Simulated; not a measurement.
Si$_{3}$N$_{4}$

```
Si N
1.0
     2.80624    0.00000    0.00000
    -1.40312    2.43028    0.00000
     0.00000    0.00000   11.15815
Si N
3 4
Cartesian
  0.0000 0.0000 2.7102
  0.0000 0.0000 8.4479
  0.0000 0.0000 5.5791
  0.0000 1.6202 4.5809
  1.4031 0.8101 6.5773
  1.4031 0.8101 9.1202
  0.0000 1.6202 2.0379
```

Space group P-3m1; a structure generated by program, which may or may not match a known phase.

Theory: DFT PBE, scalar-relativistic, plane waves, PAW.

**What can the converged valence pseudo-density and electron localisation function tell about the bonding?**

Si–N (1.75 Å): ρ is about 1.1 e/Å³ halfway; the ELF peaks at about 0.90 between the atoms; a shared but strongly polarised pair.
Si–N (1.90 Å): ρ is about 0.79 e/Å³ halfway; the ELF peaks at about 0.90 between the atoms.

**Does the calculation make it a metal, or give it a gap?**

It is gapped, with a Kohn–Sham gap of 0.95 eV at the computed k-points (the band edges may lie off the mesh, which would make the gap smaller).

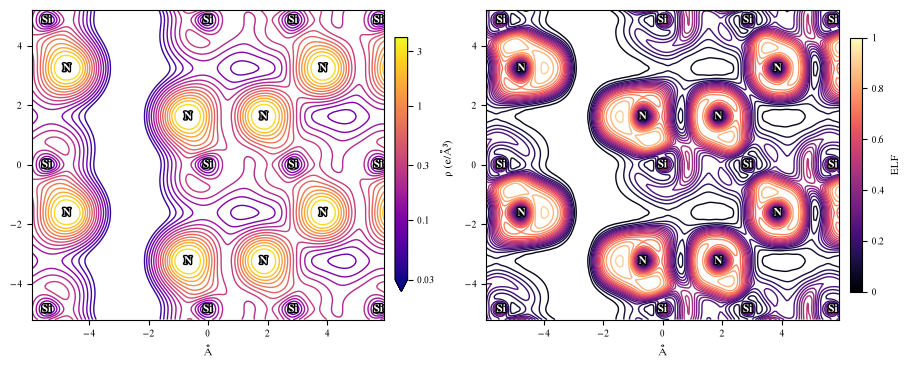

Computed valence pseudo-density and electron localisation function on the (110) plane of the conventional cell, in this order. 

Time and hardware: the PBE cell relaxation behind this (7 atoms in its input) took 2 min on one thread of Intel Xeon Platinum 8375C (Ice Lake), with a peak memory of 0.43 GiB. Command: `dft run input.yaml --threads 1 --pin off --max-ram 2560MiB --backend cpu --events-out ev --progress --plain --runs-dir out`. The host was shared, so the time is rough. The program was a development build.
